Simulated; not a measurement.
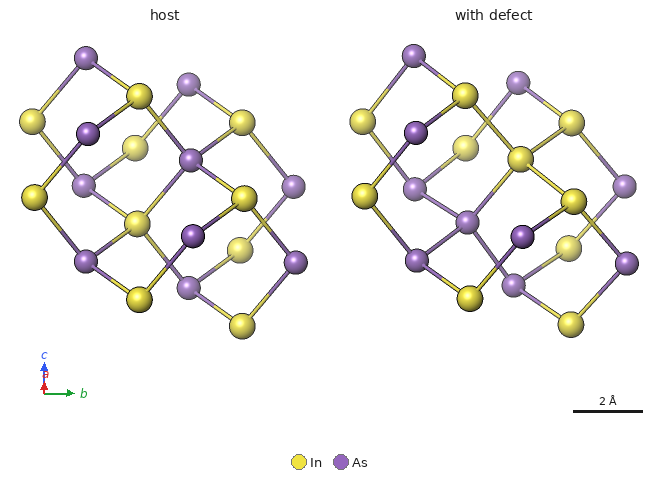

Left: perfect InAs. Right: the same region with a pair of point defects, after relaxing the atoms in a supercell of 64 sites. A ball-and-stick model of the atoms within 5.1 Å of one point, seen from a free direction.

The calculation used an electronic-structure code, DFT, PBEsol, PAW, plane waves. Set-up: plane-wave cutoff 420 eV; k-point mesh 1 × 1 × 1; mesh shifted by (0.25, 0.25, 0.25); no spin polarisation. Fermi-Dirac smearing of 0.01 eV. The axes drawn are those of the host's conventional cell.

Q: Which defect is it?

A: An arsenic atom is replaced by indium and an indium atom is replaced by arsenic, the two sites 2.6 Å apart.

The charge state of the cell is 0.

Q: How does the lattice respond?

A: In the host the As atom has 4 In at 2.64 Å; the In atom ends with 1 As at 2.62 Å, 3 In at 2.70 Å. In the host the In atom has 4 As at 2.64 Å; the As atom ends with 3 As at 2.52 Å, 1 In at 2.62 Å. Of the host's atoms, an arsenic atom moves furthest from its site, by 0.15 Å. The As atom itself moves about 0.05 Å from where it was put, the exact value depending on how a shift of the host is counted.

Time and hardware: the PBEsol relaxation behind this (64 atoms in its input) took 6.6 s on one NVIDIA GB200 GPU, with 8 threads of Arm Neoverse V2. The machine was shared with other jobs. The program was a development build.
